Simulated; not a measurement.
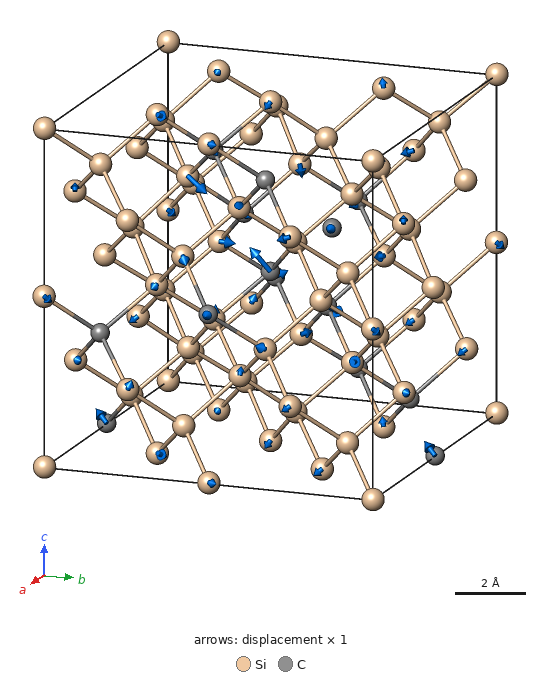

This is a relaxation of a crystal of Si52C12 (a generated structure, set up in P1). The starting structure is drawn; blue arrows show the displacements (the part carried along by the change of the cell is left out), at their true length.

The picture is a ball-and-stick view of the cell of the calculation (origin shifted), seen slightly off an axis.

Theory: DFT, PBEsol, PAW, plane waves. (plane-wave cutoff 420 eV; k-point mesh 1 × 1 × 1; mesh shifted by (0.5, 0.5, 0.5); no spin polarisation; cell relaxed at fixed shape; force threshold 0.03 eV/Å; at most 80 steps)

Describe the change and its energy.

Answer. The atom that moves furthest relative to the cell is a C atom (0.96 Å along [1 −2 3]). By element the largest moves are C 0.96 Å, Si 0.89 Å. The drawn cell changes as follows: a = b = c 10.152 → 10.118 Å (−0.3 %); the volume changes by −1.0 %. Some distances before and after: C–Si 3.656 → 1.933 Å, Si–Si 4.219 → 3.077 Å, Si–Si 2.136 → 3.250 Å, Si–Si 3.563 → 2.834 Å. New near contacts form: C–C (2.19 → 1.60 Å), C–C (2.20 → 1.64 Å), C–C (2.22 → 1.57 Å), C–C (2.22 → 1.62 Å). Near contacts open: Si–Si (2.14 → 3.25 Å). Among the angles between lasting bonds that change: Si–Si–Si 109.1° → 87.2°, C–Si–C 109.2° → 130.7°, Si–Si–Si 110.9° → 89.5°. The space group stays P1 (No. 1). Over 17 geometry steps the energy falls by 389 meV per atom. Largest force component: 5.5 eV/Å at the start, 0.0089 eV/Å at the end. The pressure goes from 7.02 to 0.00 GPa. The run took about 12 s of wall time on a shared GPU.
